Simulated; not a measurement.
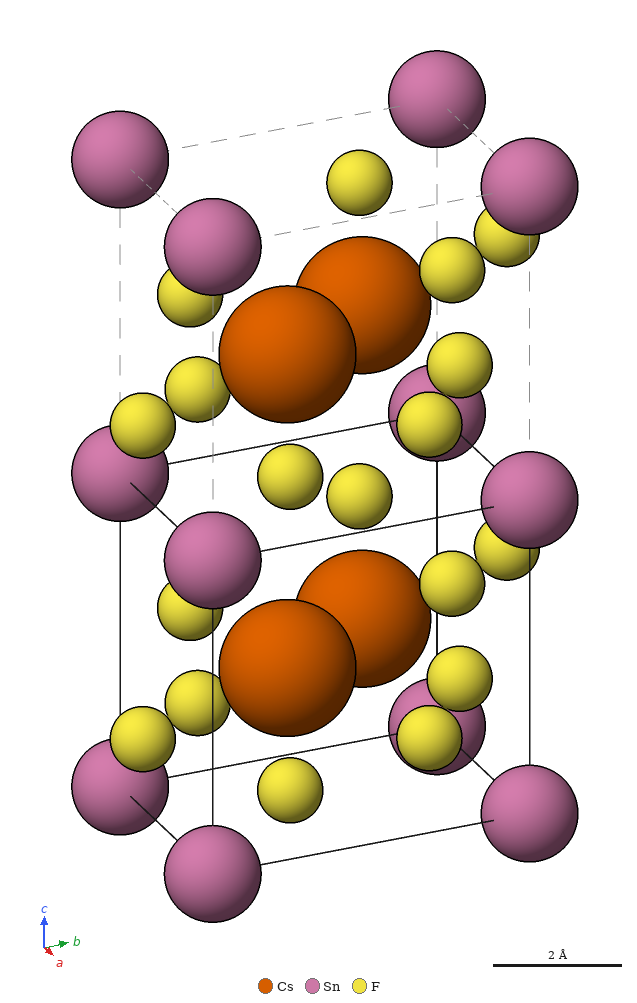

This spheres-only model is shown slightly off an axis. A 1×1×2 array of cells is drawn; the simulation cell has the solid edges.

Full input:
```yaml
crystal:
  lattice:
    - [6.7147690438, -3.2e-09, 0.0]
    - [-3.3573845191, 5.8151605741, 0.0]
    - [0.0, 0.0, 5.0132034808]
  atoms:
    - { symbol: Cs, position: [0.6666666667, 0.3333333333, 0.5] }
    - { symbol: Cs, position: [0.3333333333, 0.6666666667, 0.5] }
    - { symbol: Sn, position: [0.0, 0.0, 0.0] }
    - { symbol: F, position: [0.0, 0.24456702, 0.2196346799] }
    - { symbol: F, position: [0.75543298, 0.75543298, 0.2196346799] }
    - { symbol: F, position: [0.0, 0.75543298, 0.7803653201] }
    - { symbol: F, position: [0.75543298, 0.0, 0.7803653201] }
    - { symbol: F, position: [0.24456702, 0.24456702, 0.7803653201] }
    - { symbol: F, position: [0.24456702, 0.0, 0.2196346799] }
kpoints:
  mp_grid: { grid: [6, 6, 6] }
  band_path:
    path:
      - [0.0, 0.0, 0.0]
      - [0.5, 0.0, 0.0]
      - [0.3333333333, 0.3333333333, 0.0]
      - [0.0, 0.0, 0.5]
      - [0.5, 0.0, 0.5]
      - [0.3333333333, 0.3333333333, 0.5]
    npoints: 1
hamiltonian:
  xc: r2scan
  dispersion: rvv10
scf:
  occupations: { method: fermi_dirac, width: 0.03 }
  n_extra_bands: 6
output:
  forces: true
  stress: true
  eigenvalues: true
```
Run as:
```sh
dft run input.yaml --threads 4 --pin off --max-ram 4608MiB --backend cpu --events-out ev --progress --plain --runs-dir out
```

The numbers come from an electronic-structure code, DFT, r2SCAN+rVV10, plane waves, PAW, using 500 eV cutoff, a 6×6×6 grid in reciprocal space, Fermi-Dirac smearing of 0.03 eV, no spin polarisation.

**Metal or not?**

An insulator at this level, with a gap of 6.40 eV, direct.

**State the hydrostatic pressure.**

The computed pressure is 0.0 GPa, close to zero.

It goes back to a structure type filled with these elements by a generator (whether the compound takes this form wasn't checked). Earlier steps of the study may have refined or changed the cell and positions. It was run through an electronic-structure code as a DFT input.

The r2SCAN+rVV10 single point behind this (9 atoms in its input) needed 15 s on 4 threads of Arm Neoverse V2, with a peak memory of 1.4 GiB. The host was shared with other jobs. The program was a development build.
